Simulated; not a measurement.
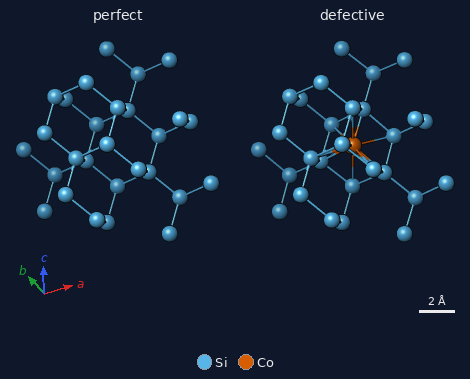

Left: perfect Si. Right: the same region with one point defect, after relaxing the atoms in a supercell of 64 sites. Style: ball-and-stick. Shown: the atoms within 6.0 Å of one point, in a slice 5.0 Å thick across the line of sight, from a free direction.

Method: DFT, PBEsol, PAW, plane waves. Settings: plane-wave cutoff 420 eV; k-point mesh 1 × 1 × 1; mesh shifted by (0.25, 0.25, 0.25); collinear spin. Fermi-Dirac smearing of 0.01 eV. A uniform background neutralises the charged cell. The axes drawn are those of the host's conventional cell.

What kind of defect was made?

Answer. An extra cobalt atom is put between the host's atoms (an interstitial).

The charge state of the cell is +1.

What does the relaxation do around it?

Answer. The Co atom starts at a place that has, in the undisturbed host, about 10 Si at 2.35 to 2.72 Å around it and ends with 10 Si at 2.35 to 2.76 Å. Of the host's atoms, a silicon atom moves furthest from its site, by 0.07 Å. The Co atom itself moves about 0.06 Å from where it was put, the exact value depending on how a shift of the host is counted. The cell's net moment is 2.00 μB.

Limits of the set-up: the cell is charged, on a uniform background, and energies carry no finite-size correction.

Timing: the run behind this (65 atoms in its input, 2 SCF iterations) took 91 s (wall time) on 7 threads of Arm Neoverse V2. The machine was shared with other jobs. The program was a development build.
